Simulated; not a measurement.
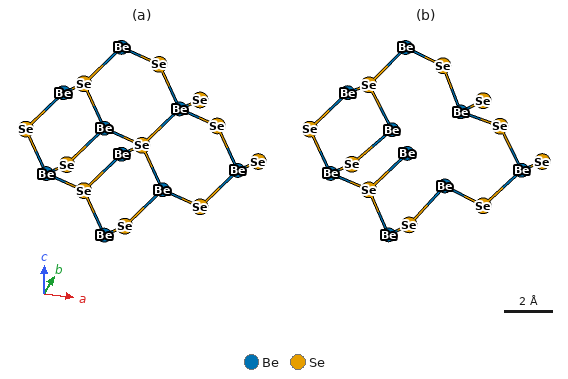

Left: perfect BeSe. Right: the same region with one point defect, after relaxing the atoms in a supercell of 64 sites. A ball-and-stick model of the atoms within 5.4 Å of one point, in a slice 4.2 Å thick across the line of sight, seen from a free direction.

These are results of DFT, PBEsol, PAW, plane waves, not measurements. Set-up: plane-wave cutoff 420 eV; k-point mesh 1 × 1 × 1; mesh shifted by (0.25, 0.25, 0.25); no spin polarisation. Fermi-Dirac smearing of 0.01 eV. The axes drawn are those of the host's conventional cell.

What kind of defect was made?

Answer. A selenium atom is taken out (a vacancy).

The charge state of the cell is 0.

How does the lattice respond?

Answer. Around the empty Se site the host had 4 Be at 2.22 Å; after relaxation the nearest atoms are 4 Be at 2.01 to 2.04 Å. Of the host's atoms, a beryllium atom moves furthest from its site, by 0.21 Å.

Run time: the run behind this (63 atoms in its input, 3 SCF iterations) took 3.4 s of wall time on one NVIDIA GB200 GPU, with 8 threads of Arm Neoverse V2. The machine was shared, so the time is rough. The program was a development build.
